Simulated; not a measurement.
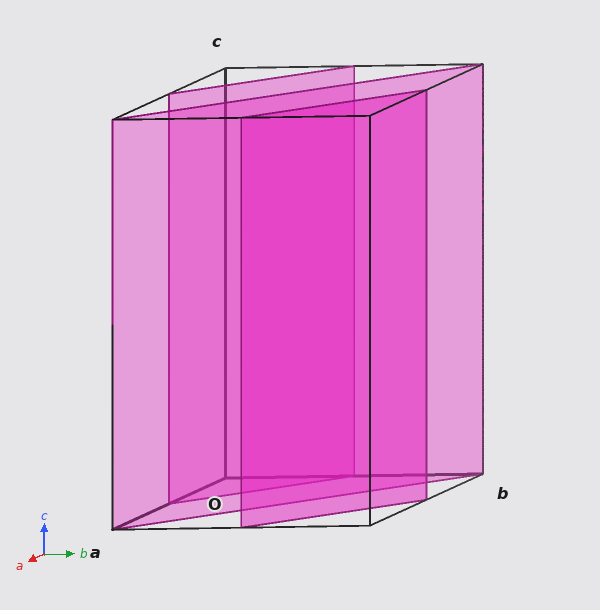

Crystal: Ag, the input geometry of an electronic-structure calculation (not necessarily at equilibrium); the starting structure was generated, so it need not be a known form of this composition. Every member of one family of equally spaced planes, hx + ky + lz = a whole number, that cuts the unit cell is shaded (one member passes through the origin O, touching the cell only at an edge or corner). Geometry calculated from the standardised cell; symmetry tolerance 0.002 Å.

a = 2.907 Å, b = 2.907 Å, c = 4.738 Å, α = 90.00°, β = 90.00°, γ = 120.00°.

What are the Miller indices?

Answer. (2 2 0), in four indices (2 2 −4 0); the opposite sign names the same planes. The member next to the origin meets the axes a at 1/2, b at 1/2, c never.

What is the spacing?

Answer. d = 0.727 Å.

The space group is P6_3/mmc, No. 194. How many reflections hkl are equivalent to this one (itself included), and does it occur?

Answer. 6 reflections are equivalent in the Laue class 6/mmm. The space group allows the reflection.

Time and hardware: the r2SCAN single point behind this (2 atoms in its input) needed 41 s (wall time) on 2 threads (processor not recorded). The program was a development build.
